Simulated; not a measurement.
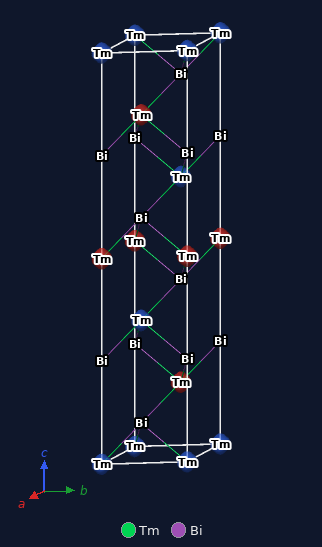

TmBi. Isosurfaces of the spin density at +0.4 (red) and −0.4 e/Å³ (blue), seen slightly off an axis. Sticks mark near contacts.

Space group Fm-3m (the run itself found R-3m); started from the rocksalt prototype, which need not be the ambient phase; the SCF solution may not be the lowest one; Hubbard U of 6 eV on Tm f only; spin-polarised.

The calculation used DFT PBE+U, scalar-relativistic, plane waves, PAW.

Which atoms carry the moments, and with what signs?

The largest spin moments sit on Tm: +1.1 μB (×3) and −1.1 μB (×3) in one cell of 12 atoms: antiferromagnetic in this solution, which needn't be the ground state, with some nearest magnetic neighbours parallel and some opposed. The cell of the calculation (4 atoms) carries 0.0 μB of net spin moment.

Run time: the PBE+U single point behind this (4 atoms in its input) needed 43 s of wall time on 2 threads of Arm Neoverse V1, with a peak memory of 0.8 GiB. The host was shared, and the program was a development build.
